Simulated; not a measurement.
## Geometry relaxation, with input and output: SnTe

The run: geometry relaxation of SnTe (2 atoms in the cell). Method and program: DFT with r2SCAN, PAW plane waves, no spin polarisation.

The structure is a generated one, with these elements put on the sites of a known structure type; it need not be a known phase.

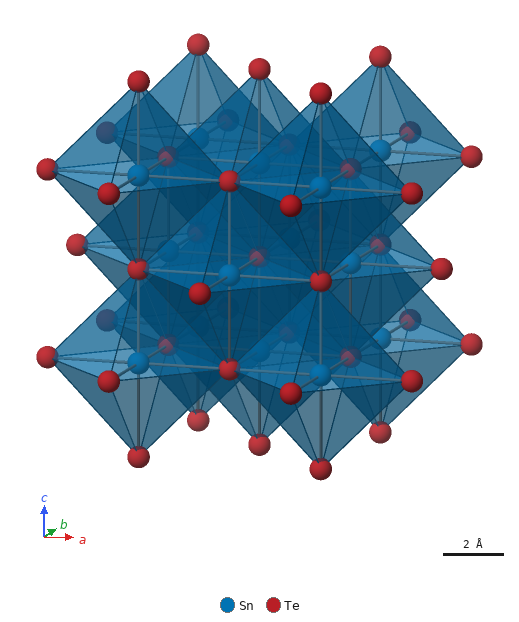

*The input geometry (polyhedral view of the cell 4 times as large as that of the calculation, set on its symmetry axes, seen slightly off an axis; polyhedra are completed across the faces of the cell).*

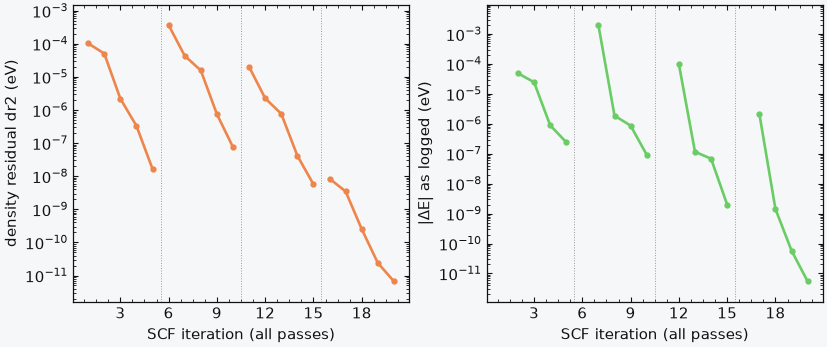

*Convergence of the self-consistent field: density residual dr2 and size of the energy change against the SCF iteration. The dotted lines part the SCF passes of the relaxation: geometry steps, rejected trials and re-solves on a re-selected basis.*

The passes take 5, 5, 5 and 5 iterations.

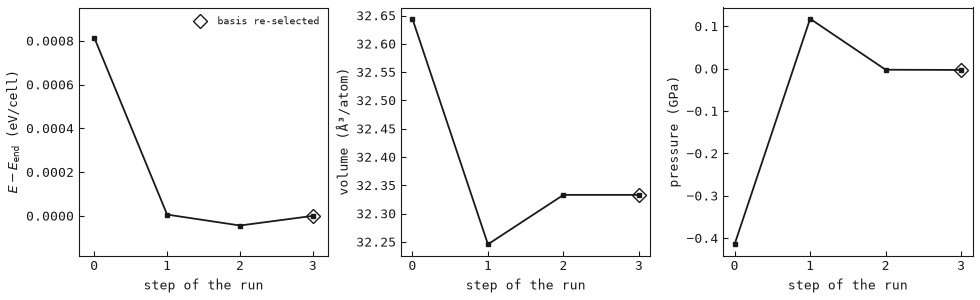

*Progress of the relaxation, step by step (the first geometry is step 0 here and step 1 in the log).*

The energy falls by 0.9 meV per cell of the calculation in 2 geometry steps. All forces vanish by symmetry, so only the cell relaxes. The pressure goes from −0.41 to 0.00 GPa. No atom moves by more than 0.005 Å relative to the cell. Cell: a = b = c 6.392 → 6.372 Å (−0.3 %). Volume −1.0 %. Distances before and after: Sn1–Te2 3.196 → 3.186 Å. The space group stays Fm-3m (No. 225). A last SCF at the same geometry on a re-selected plane-wave basis shifts the energy by +0.0 meV per cell of the calculation. (Atoms are counted from 1 in the order of the input.)

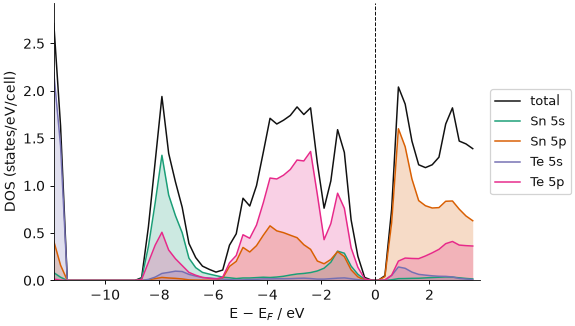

*Density of states (projected on Löwdin-orthogonalised atomic shells), with energies from the Fermi level.*

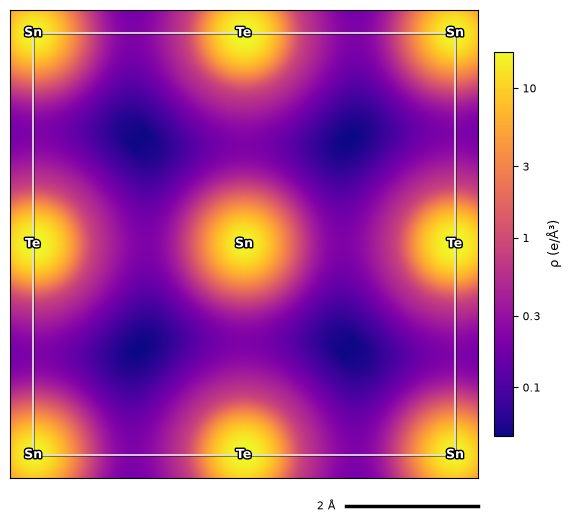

*Valence pseudo-density on the (100) plane of the conventional cell.*

The section cuts through Sn and Te sites. Sn–Te (3.19 Å): ρ is about 0.22 e/Å³ halfway. Away from the nuclei the density in this plane falls to 0.05 e/Å³ at its lowest. The fields are those of the smooth PAW valence density.

The input that produced these results follows, with the program's output.

**The input**
```yaml
crystal:
  lattice:
    - [0.0, 3.195966, 3.195966]
    - [3.195966, 0.0, 3.195966]
    - [3.195966, 3.195966, 0.0]
  atoms:
    - { symbol: Sn, position: [0.0, 0.0, 0.0] }
    - { symbol: Te, position: [0.5, 0.5, 0.5] }
  symmetry: { tolerance: 0.0003 }
kpoints:
  mp_grid: { grid: [8, 8, 8], shift: [0, 0, 0] }
magnetization:
  spin_polarized: false
scf:
  occupations: { method: fermi_dirac }
  lower_state_search: "off"
hamiltonian:
  pseudopotentials: { kind: paw }
  xc: r2scan
basis:
  ecutwfc: 500
  fft_grid_basis: typed
relax:
  max_steps: 40
  cell: { p_target: 0.0 }
output:
  forces: true
  stress: true
  eigenvalues: true
  bader: true
  populations: true
  elf: true
  write_potential: true
  volumetric_format: npy
  dos:
    e_range: [-12, 8]
    de: 0.05
    projected: { site_lists: { Sn: [Sn], Te: [Te] } }
  write_density: true
checkpoint:
  read: saved_state
```

Launch command:
```bash
dft run input.yaml --threads 2 --pin off --max-ram 3584MiB --backend cpu --events-out ev --progress --plain --runs-dir out
```

**What the program printed**
```
Engine: dft, aarch64-unknown-linux-gnu
Pseudopotentials: kind: paw
Pseudopotential: Sn, paw, valence charge 14, recommended cutoff 500 eV (meta_gga), Sn.paw
Pseudopotential: Te, paw, valence charge 16, recommended cutoff 500 eV (meta_gga), Te.paw
Functional definition: r2SCAN
  parameter k0 = 0.174
  parameter k1 = 0.065
  parameter a1 = 4.9479
  exchange = r2scan_x(k0 = k0, k1 = k1, a1 = a1)
  correlation = r2scan_c
Crystal: 2 atoms, lattice volume = 65.288 Å³
Basis set: ecut = 500 eV, 1639 PW (Γ), exchange–correlation on 144×144×144 points (64 copies of the dense FFT grid, shifted against one another)
Bands: 19, of which v1, the nominal top of the filled ones, is band 15 counted from 1 (14 counted from 0)
Symmetry: 48 space group operations
Space group: Fm-3m (ITA 225), of the structure as read, at distance tolerance 1.2e-3 Å
k-points: 29 of 512
Non-local potential: Sn, projectors of the file, l = 0: 2, l = 1: 2, l = 2: 2, l = 3: 2
Non-local potential: Te, projectors of the file, l = 0: 2, l = 1: 2, l = 2: 2, l = 3: 2
PAW form: soft (Blöchl's): semilocal exchange-correlation on the pseudo side does not see the compensation charge
PAW frozen core: Sn, regenerated for the run's functional (the file was generated under x = pbe(κ = 0.804, μ = 0.2195149727645171), c = pbe(β = 0.06672455060314922))
PAW frozen core: Te, regenerated for the run's functional (the file was generated under x = pbe(κ = 0.804, μ = 0.2195149727645171), c = pbe(β = 0.06672455060314922))
PAW one-centre angular grid: Sn, 590 points (default); XC on 249 of its mesh's 2787 points in the sphere
PAW one-centre angular grid: Te, 590 points (default); XC on 160 Gauss nodes
Initial density: read from a saved state, or passed on in memory by an earlier SCF of this step, an earlier step, the calling program or the single point that the run made first
Initial wavefunctions: pseudopotential atomic-orbital guess
Functional: x = r2scan, c = r2scan; τ floored in thin density (d = 2e-4 eV/Å³)
iter 1 solved again at ethr=5.31e-7 eV; its pass at ethr=3.10e-3 eV (dr2=1.59e-4 eV) is discarded
SCF iter   1: F=-13033.985370 eV  HF=-13033.985317 eV  |F-HF|=5.29e-5  |Δ(HF+E_count)|=         —  Δρ=3.89e-4  dr2=1.03e-4  dr2_τ=1.71e-5  ethr=5.31e-7  ⟨swp⟩=3.0  Hψ=4525  notcnv=0
preconditioner: auto → Kerker (q_TF=auto, 2.397 Å⁻¹)  [metal: Δε(μ)=0.162 eV  Ē_g=8.949 eV  σ=0.100 eV  W_gap=0.38  n_scr=14 (ndim 8)  ℏωp=14.5 eV  f_vac=0.013  D(μ)=0.10/eV (n_scr^D=0)]
SCF iter   2: F=-13033.985383 eV  HF=-13033.985366 eV  |F-HF|=1.64e-5  |Δ(HF+E_count)|=   4.90e-5  Δρ=2.56e-4  dr2=5.09e-5  dr2_τ=5.62e-7  ethr=3.44e-7  ⟨swp⟩=2.0  Hψ=759  notcnv=0
SCF iter   3: F=-13033.985392 eV  HF=-13033.985391 eV  |F-HF|=8.24e-7  |Δ(HF+E_count)|=   2.47e-5  Δρ=4.51e-5  dr2=2.21e-6  dr2_τ=2.93e-8  ethr=1.70e-7  ⟨swp⟩=2.0  Hψ=697  notcnv=0
SCF iter   4: F=-13033.985392 eV  HF=-13033.985392 eV  |F-HF|=1.73e-7  |Δ(HF+E_count)|=   9.02e-7  Δρ=1.95e-5  dr2=3.33e-7  dr2_τ=3.80e-9  ethr=7.38e-9  ⟨swp⟩=2.0  Hψ=697  notcnv=0
SCF iter   5: F=-13033.985392 eV  HF=-13033.985392 eV  |F-HF|=9.45e-9  |Δ(HF+E_count)|=   2.44e-7  Δρ=4.32e-6  dr2=1.66e-8  dr2_τ=4.10e-10  ethr=3.33e-10  ⟨swp⟩=10.2  Hψ=4098  notcnv=0
SCF 1 converged in 5 iterations: F = -13033.985392 eV  dr2 = 1.66e-8
  greatest PAW one-centre occupation: 0.997 electrons in one spin orbital (limit 2), on the Te atom at site 1 (counted from 0), in its partial waves of l = 2
relax step   1: F+E_penalty+E_count = -13033.98539198 eV  Δ(F+E_penalty+E_count) = +0.000e0 eV  max|allowed force component| = 1.476e-29 eV/Å  Δτ_max = 0.0000 Å  P = -0.415 GPa  Ω = 65.288 Å³  (5 SCF iters, dr2 threshold 1.00e-7 eV, accepted)
Crystal: 2 atoms, lattice volume = 64.491 Å³
Initial density: handed on by an earlier stage of this run
Initial wavefunctions: those handed on with the density
iter 1 solved again at ethr=1.38e-6 eV; its pass at ethr=3.10e-3 eV (dr2=4.15e-4 eV) is discarded
SCF iter   1: F=-13033.985883 eV  HF=-13033.984198 eV  |F-HF|=1.68e-3  |Δ(HF+E_count)|=         —  Δρ=4.77e-4  dr2=3.68e-4  dr2_τ=6.06e-4  ethr=1.38e-6  ⟨swp⟩=2.6  Hψ=3561  notcnv=0
preconditioner: auto → Kerker (q_TF=auto, 2.402 Å⁻¹)  [metal: Δε(μ)=0.117 eV  Ē_g=9.011 eV  σ=0.100 eV  W_gap=0.27  n_scr=14 (ndim 8)  ℏωp=14.6 eV  f_vac=0.012  D(μ)=0.12/eV (n_scr^D=0)]
SCF iter   2: F=-13033.986189 eV  HF=-13033.986200 eV  |F-HF|=1.10e-5  |Δ(HF+E_count)|=   2.00e-3  Δρ=1.85e-4  dr2=4.35e-5  dr2_τ=1.07e-6  ethr=1.23e-6  ⟨swp⟩=2.2  Hψ=912  notcnv=0
SCF iter   3: F=-13033.986198 eV  HF=-13033.986202 eV  |F-HF|=4.00e-6  |Δ(HF+E_count)|=   1.88e-6  Δρ=1.07e-4  dr2=1.57e-5  dr2_τ=8.88e-8  ethr=1.45e-7  ⟨swp⟩=1.0  Hψ=552  notcnv=0
SCF iter   4: F=-13033.986201 eV  HF=-13033.986201 eV  |F-HF|=1.72e-7  |Δ(HF+E_count)|=   8.73e-7  Δρ=2.45e-5  dr2=7.53e-7  dr2_τ=5.17e-9  ethr=5.25e-8  ⟨swp⟩=2.1  Hψ=682  notcnv=0
SCF iter   5: F=-13033.986201 eV  HF=-13033.986201 eV  |F-HF|=4.02e-8  |Δ(HF+E_count)|=   9.32e-8  Δρ=7.38e-6  dr2=7.54e-8  dr2_τ=1.54e-9  ethr=6.67e-10  ⟨swp⟩=11.1  Hψ=4203  notcnv=0
SCF 2 converged in 5 iterations: F = -13033.986201 eV  dr2 = 7.54e-8
relax step   2: F+E_penalty+E_count = -13033.98620075 eV  Δ(F+E_penalty+E_count) = -8.088e-4 eV  max|allowed force component| = 4.023e-29 eV/Å  Δτ_max = 0.0000 Å  P = +0.118 GPa  Ω = 64.491 Å³  energy of the carried Pulay correction = +5.558e-5 eV  (5 SCF iters, dr2 threshold 2.00e-7 eV, accepted)
Crystal: 2 atoms, lattice volume = 64.666 Å³
iter 1 solved again at ethr=8.11e-8 eV; its pass at ethr=3.10e-3 eV (dr2=2.43e-5 eV) is discarded
SCF iter   1: F=-13033.986234 eV  HF=-13033.986153 eV  |F-HF|=8.18e-5  |Δ(HF+E_count)|=         —  Δρ=1.11e-4  dr2=2.02e-5  dr2_τ=2.97e-5  ethr=8.11e-8  ⟨swp⟩=2.6  Hψ=3319  notcnv=0
preconditioner: auto → Kerker (q_TF=auto, 2.400 Å⁻¹)  [metal: Δε(μ)=0.137 eV  Ē_g=8.994 eV  σ=0.100 eV  W_gap=0.32  n_scr=14 (ndim 8)  ℏωp=14.6 eV  f_vac=0.014  D(μ)=0.11/eV (n_scr^D=0)]
SCF iter   2: F=-13033.986250 eV  HF=-13033.986251 eV  |F-HF|=7.51e-7  |Δ(HF+E_count)|=   9.86e-5  Δρ=4.20e-5  dr2=2.26e-6  dr2_τ=5.38e-8  ethr=6.73e-8  ⟨swp⟩=2.7  Hψ=862  notcnv=0
SCF iter   3: F=-13033.986251 eV  HF=-13033.986251 eV  |F-HF|=2.37e-7  |Δ(HF+E_count)|=   1.17e-7  Δρ=2.35e-5  dr2=7.67e-7  dr2_τ=4.07e-9  ethr=7.54e-9  ⟨swp⟩=1.0  Hψ=551  notcnv=0
SCF iter   4: F=-13033.986251 eV  HF=-13033.986251 eV  |F-HF|=8.30e-9  |Δ(HF+E_count)|=   6.85e-8  Δρ=5.69e-6  dr2=4.17e-8  dr2_τ=2.81e-10  ethr=2.56e-9  ⟨swp⟩=2.1  Hψ=679  notcnv=0
SCF iter   5: F=-13033.986251 eV  HF=-13033.986251 eV  |F-HF|=2.72e-9  |Δ(HF+E_count)|=   2.01e-9  Δρ=2.02e-6  dr2=5.68e-9  dr2_τ=1.14e-10  ethr=1.16e-10  ⟨swp⟩=9.0  Hψ=3597  notcnv=0
SCF 3 converged in 5 iterations: F = -13033.986251 eV  dr2 = 5.68e-9
relax step   3: F+E_penalty+E_count = -13033.98625103 eV  Δ(F+E_penalty+E_count) = -5.028e-5 eV  max|allowed force component| = 8.020e-30 eV/Å  Δτ_max = 0.0000 Å  P = -0.002 GPa  Ω = 64.666 Å³  energy of the carried Pulay correction = +4.333e-5 eV  (5 SCF iters, dr2 threshold 3.47e-8 eV, accepted)
Initial wavefunctions: pseudopotential atomic-orbital guess (no wavefunctions were taken with the density)
iter 1 solved again at ethr=1.67e-7 eV; its pass at ethr=3.10e-3 eV (dr2=5.02e-5 eV) is discarded
SCF iter   1: F=-13033.986209 eV  HF=-13033.986209 eV  |F-HF|=9.09e-9  |Δ(HF+E_count)|=         —  Δρ=5.05e-6  dr2=8.43e-9  dr2_τ=1.33e-8  ethr=1.67e-7  ⟨swp⟩=3.1  Hψ=4585  notcnv=0
eigensolver tolerance schedule: the retry pair's looser diagonalisation over-reported the residual by 5962.57 of it (diagonalisation noise at 0.48 of the residual, at the tolerance the schedule requests for it); recorded, not acted on — ethr = c·dr2/N_el stays at c = 1.0e-1
preconditioner: auto → Kerker (q_TF=auto, 2.400 Å⁻¹)  [metal: Δε(μ)=0.135 eV  Ē_g=8.994 eV  σ=0.100 eV  W_gap=0.31  n_scr=14 (ndim 8)  ℏωp=14.6 eV  f_vac=0.014  D(μ)=0.11/eV (n_scr^D=0)]
SCF iter   2: F=-13033.986207 eV  HF=-13033.986207 eV  |F-HF|=5.64e-10  |Δ(HF+E_count)|=   2.18e-6  Δρ=2.75e-6  dr2=3.47e-9  dr2_τ=2.13e-10  ethr=2.81e-11  ⟨swp⟩=3.2  Hψ=1212  notcnv=0
SCF iter   3: F=-13033.986207 eV  HF=-13033.986207 eV  |F-HF|=4.55e-11  |Δ(HF+E_count)|=   1.44e-9  Δρ=5.48e-7  dr2=2.52e-10  dr2_τ=3.76e-11  ethr=1.16e-11  ⟨swp⟩=2.0  Hψ=697  notcnv=0
SCF iter   4: F=-13033.986207 eV  HF=-13033.986207 eV  |F-HF|=5.46e-12  |Δ(HF+E_count)|=  5.82e-11  Δρ=1.54e-7  dr2=2.40e-11  dr2_τ=1.12e-12  ethr=1.00e-12  ⟨swp⟩=2.3  Hψ=927  notcnv=0
SCF iter   5: F=-13033.986207 eV  HF=-13033.986207 eV  |F-HF|=0.00e0  |Δ(HF+E_count)|=  5.46e-12  Δρ=7.96e-8  dr2=6.66e-12  dr2_τ=8.07e-14  ethr=1.00e-12  ⟨swp⟩=6.3  Hψ=2444  notcnv=0
SCF 4 converged in 5 iterations: F = -13033.986207 eV  dr2 = 6.66e-12
relax step   4: F+E_penalty+E_count = -13033.98620663 eV  Δ(F+E_penalty+E_count) = +4.440e-5 eV  max|allowed force component| = 1.400e-29 eV/Å  Δτ_max = 0.0000 Å  P = -0.003 GPa  Ω = 64.666 Å³  stress off target by 2.96e-3 GPa  SCF on the basis re-selected at this cell (its energy is not comparable with the rows above)  (5 SCF iters)
basis re-selected at this cell: Δ(F+E_penalty+E_count) = +4.440e-5 eV, ΔP = -0.001 GPa vs the last step (what re-selecting the basis moved, of the pressure what is left beyond the Pulay correction that the steps carried, after the strain that the cell walked since its last selection, with what the two solves' SCF thresholds leave and, on support functions, any second-order correction that the steps lacked; it is no measure of the basis error at this ecutwfc). This SCF's stress stands 2.96e-3 GPa from its target on what of the cell is left free (relax.cell.stress_tol is 5.00e-2 GPa) and its largest allowed force component is 1.40e-29 eV/Å (relax.f_tol is 1.00e-2 eV/Å): within both
SCF converged after 5 iterations
Free energy (F): -13033.986207 eV
Harris-Foulkes:  -13033.986207 eV  (|F-HF|=0.00e0)
Internal energy: -13033.981749 eV  (E = F + TS)
E sigma→0 (E₀):  -13033.983978 eV
Entropy (-TS):   -0.004458 eV (-2.229 meV/atom)
Fermi energy:    9.277685 eV
--- Per-component energies (eV) ---
  E_band       = -387.815436
  E_kinetic    = 364.786703
  E_local      = -2203.822471  (includes V_loc(G=0)·N_el)
  E_nonlocal   = -343.687588
  E_hartree    = 1373.876135
  E_xc         = -490.623791
  E_vxc        = -216.668003  (∫ρ·V_xc dr)
  E_paw        = -8842.115899  (= ΣΔE_a)
  E_vpaw       = -749.556176  (= ΣTr[D̂ρ^β])
  E_aug_tail   = -0.000036  (compensation charges beyond the density's cutoff)
  E_vtau       = 13.379825  (kinetic-family band-sum trace: ∫τ·v_τ [+ j·A + Jᵃ·Aᵃ] dr)
  E_ewald      = -2893.414978
  E_core_change = 1.020175  (= ΣΔE_core)
  E_smearing   = -0.004458  (= −TS)
  E_closure    = 0.000000  (closes the sum)
  Σ components = -13033.986207   (vs F -13033.986207, Δ=0.00e0)
--- Forces (eV/Å), atoms counted from 1 ---
  atom   1  Sn    -0.00000000     0.00000000    -0.00000000
  atom   2  Te     0.00000000     0.00000000     0.00000000
  max |Σ_I F_I| component: 2.67e-29 eV/Å
--- Stress (GPa, compression-positive) ---
       -0.002956      -0.000000      -0.000000
       -0.000000      -0.002956      -0.000000
       -0.000000      -0.000000      -0.002956
  P = ⅓ Tr σ = -0.0030 GPa (-0.030 kbar)
--- Band table (eV; the first three rows and the last of 29) ---
  k-point 0: bands = ["-28.7744", "-28.7744", "-28.7691", "-28.7691", "-28.7691", "-13.5687", "-13.5687", "-13.5658", "-13.5658", "-13.5658", "-4.0030", "4.3728", "6.8511", "6.8511", "6.8511", "12.6071", "12.6071", "12.6071", "14.2936"]
  k-point 1: bands = ["-28.7744", "-28.7744", "-28.7690", "-28.7690", "-28.7690", "-13.5695", "-13.5695", "-13.5656", "-13.5650", "-13.5650", "-3.8707", "3.6236", "6.8786", "6.8786", "7.4038", "11.9212", "11.9212", "11.9963", "14.2370"]
  k-point 2: bands = ["-28.7743", "-28.7743", "-28.7689", "-28.7687", "-28.7687", "-13.5717", "-13.5717", "-13.5651", "-13.5628", "-13.5628", "-3.4994", "2.3065", "6.9716", "6.9716", "8.1797", "10.8013", "10.8013", "10.9452", "14.6660"]
  k-point 28: bands = ["-28.7746", "-28.7740", "-28.7686", "-28.7686", "-28.7679", "-13.5810", "-13.5697", "-13.5629", "-13.5629", "-13.5563", "-2.3430", "1.5936", "4.2445", "4.2445", "8.2168", "10.0876", "14.0617", "14.0617", "15.4331"]
--- Relaxed structure (3 steps of the walk, 3 accepted, 1 SCFs on fresh bases) ---
  F+E_penalty+E_count = -13033.98620663 eV   max|allowed force component| = 1.400e-29 eV/Å   (the final SCF, on the basis selected at the relaxed cell)
  cell:  # Å, volume = 64.6662 Å³
    - [2.549394759280152e-35, 3.1857793957382876, 3.1857793957382876]
    - [3.1857793957382876, 1.299336955816699e-33, 3.1857793957382876]
    - [3.1857793957382876, 3.1857793957382876, 5.09537203289559e-34]
  atoms:
    - { symbol: Sn, position: [6.277216421248873e-37, -7.846520526332728e-37, -7.846520526515418e-37] }
    - { symbol: Te, position: [0.5, 0.5, 0.5] }
--- Löwdin populations: 2 sites ---
  site symbol       q [e]
     0     Sn     13.8142
     1     Te     16.1220
  spilling = 0.002127 (of n_electrons = 30.000000)
--- Bader charges: 2 sites ---
  site symbol  charge [e]  shift [e]
     0     Sn      0.6978     0.0000
     1     Te     -0.6978     0.0000
  estimated error of the sums over rays = 2.2e-4 e
```

**Trajectory as extended XYZ (Å, eV, eV/Å), 4 frames, from step=1 to step=4**
```
2
Lattice="0.0000 3.1960 3.1960 3.1960 0.0000 3.1960 3.1960 3.1960 0.0000" Properties=species:S:1:pos:R:3:forces:R:3 step=1 energy=-13033.98539 pressure_GPa=-0.41
Sn    0.0000    0.0000    0.0000    0.0000   0.0000   0.0000
Te    3.1960    3.1960    3.1960    0.0000   0.0000   0.0000
2
Lattice="0.0000 3.1829 3.1829 3.1829 0.0000 3.1829 3.1829 3.1829 0.0000" Properties=species:S:1:pos:R:3:forces:R:3 step=2 energy=-13033.98620 pressure_GPa=0.12
Sn    0.0000    0.0000    0.0000    0.0000   0.0000   0.0000
Te    3.1829    3.1829    3.1829    0.0000   0.0000   0.0000
2
Lattice="0.0000 3.1858 3.1858 3.1858 0.0000 3.1858 3.1858 3.1858 0.0000" Properties=species:S:1:pos:R:3:forces:R:3 step=3 energy=-13033.98625 pressure_GPa=-0.00
Sn    0.0000    0.0000    0.0000    0.0000   0.0000   0.0000
Te    3.1858    3.1858    3.1858    0.0000   0.0000   0.0000
2
Lattice="0.0000 3.1858 3.1858 3.1858 0.0000 3.1858 3.1858 3.1858 0.0000" Properties=species:S:1:pos:R:3:forces:R:3 step=4 energy=-13033.98621 pressure_GPa=-0.00
Sn    0.0000    0.0000    0.0000    0.0000   0.0000   0.0000
Te    3.1858    3.1858    3.1858    0.0000   0.0000   0.0000
```

**Results in brief**

- outcome: converged
- space group (tolerance 0.01 Å): Fm-3m (225)
- electrons treated: 30
- free energy: −13033.9862 eV
- Fermi energy: 9.278 eV
- pressure: 0.00 GPa
- final volume: 64.67 Å³
- largest force (length of the vector) at the end: under 0.001 eV/Å
- final cell: a = 4.505 Å, b = 4.505 Å, c = 4.505 Å, α = 60.00°, β = 60.00°, γ = 60.00°
- hardware: 2 threads of Arm Neoverse V1, 24 GiB of memory available, shared host
- wall time: 18 s (CPU time 37 s)
- peak memory: 0.59 GiB
